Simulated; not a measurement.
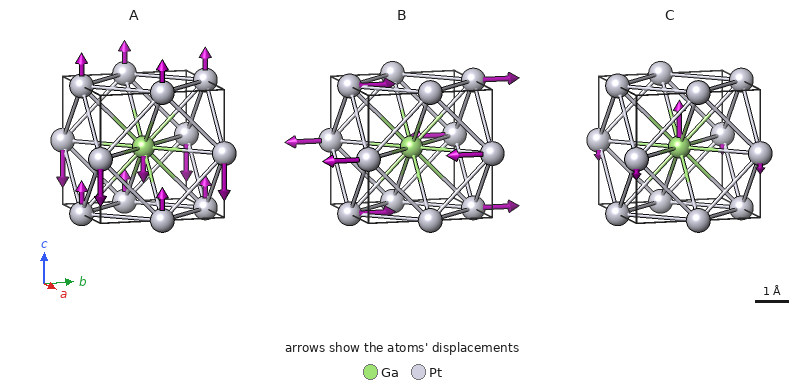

Three optical modes of crystalline GaPt$_{3}$ (a generated structure) at the zone centre, in no order (one member of each degenerate set). Displacements are drawn as purple arrows; their common scale and sign are arbitrary. A ball-and-stick model of the cell of the calculation, seen slightly off an axis.

These are results of DFT PBE, scalar-relativistic, plane waves, PAW, not measurements. Settings: plane-wave cutoff 420 eV; k-point mesh 12 × 12 × 12; occupations fermi dirac; smearing width 0.15 eV; no spin polarisation.

The frequencies depend somewhat on the k-mesh and the smearing.

> Order them from the lowest to the highest frequency (imaginary ones first).

B (85 cm⁻¹), C (104 cm⁻¹), A (183 cm⁻¹). B, T₂u: The Ga atoms stay at rest; all motion is along b; atoms of one kind move against one another, with no net shift of their sublattice. C, T₁u: All motion is along c; the kinetic energy is shared as Ga 80 %, Pt 20 %. A, T₁u: All motion is along c; the kinetic energy is shared as Pt 91 %, Ga 9 %. The crystal is metallic in this run.

Cost: the PBE phonon run behind this took 71 min of wall time on one thread of Intel Xeon at 2.5 GHz (Skylake/Cascade Lake), with a peak memory of 1.9 GiB. The command was `dft run input.yaml --threads 1 --pin off --max-ram 2560MiB --backend cpu --events-out ev --progress --plain --runs-dir out`. The host was shared, so the time is rough. The program was a development build.
